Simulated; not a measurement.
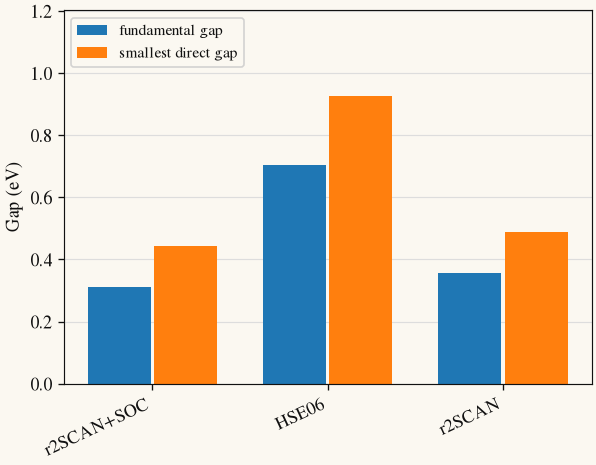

Gaps of Ge, space group I4_1/amd (No. 141), 2 atoms in the cell, diamond type, uniaxial (z) strain −3.0%, at several levels of theory on one cell (plane waves and PAW; edges over the mesh and the special points).

**How does the gap depend on the level, and does its kind change?**

In rising order: r2SCAN+SOC 0.31 eV, r2SCAN 0.36 eV and HSE06 0.70 eV. It is indirect at every level.

Run times: 3 timed runs behind this needed 2.6 to 39 s of wall time each, on 2 threads of AMD EPYC 7R13 (Zen 3), plus one NVIDIA H100 GPU for 2 of the runs. Shared hosts; development build.
